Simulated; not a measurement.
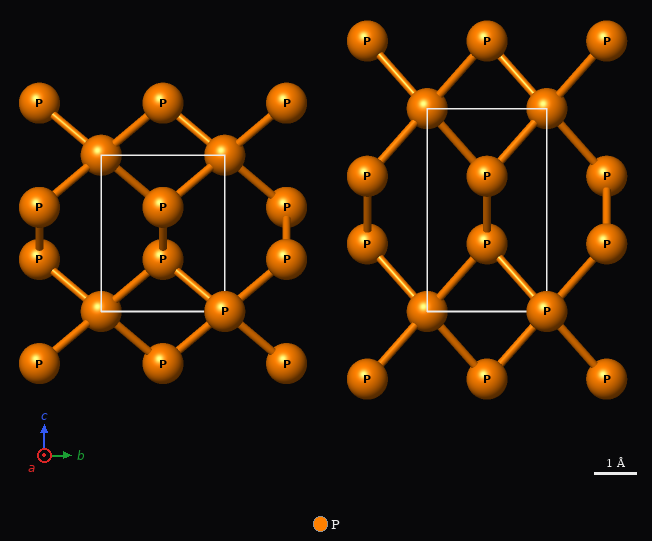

Two geometries of crystalline P (a generated structure, set up in P6_422) (coarse preliminary run), drawn at one scale. One is the start of a relaxation, the other its converged end. The picture is a ball-and-stick view of the cell of the calculation, seen along the a axis.

These are results of an electronic-structure code, DFT PBE, scalar-relativistic, plane waves, PAW, not measurements. Settings: plane-wave cutoff 420 eV; k-point mesh 6 × 6 × 4; occupations gaussian; smearing width 0.1 eV; no spin polarisation; cell and atoms relaxed; force threshold 0.04 eV/Å; at most 70 steps.

**Which of the two is the end point?**

The right one is the relaxed one. No atom moves by more than 0.005 Å relative to the cell. The drawn cell changes as follows: a = b 3.457 → 3.348 Å (−3.2 %), c 3.785 → 4.915 Å (+29.8 %); the volume changes by +21.8 %. Some distances before and after: P–P 2.140 → 2.342 Å. Among the angles between lasting bonds that change: P–P–P 107.7° → 91.2°, P–P–P 91.2° → 103.5°, P–P–P 132.4° → 138.1°. The space group stays P6_422 (No. 181). After 10 accepted moves (12 points after the start) the energy has fallen by 560 meV per atom. All forces vanish by symmetry, so only the cell relaxes. The pressure goes from 32.71 to −0.02 GPa. At 2 points the geometry stayed and the basis and grid were re-selected for the new cell (energy shift of 22.5 meV per atom at most each time).

Limits of the set-up: the k-point mesh may be coarse for a cell with partly filled bands.

Cost: the PBE cell relaxation behind this (3 atoms in its input) took 21 s of wall time on one thread of Arm Neoverse V1, with a peak memory of 0.29 GiB. Command: `dft run input.yaml --threads 1 --pin off --max-ram 2560MiB --backend cpu --events-out ev --progress --plain --runs-dir out`. The host was shared, so the time is rough. The program was a development build.
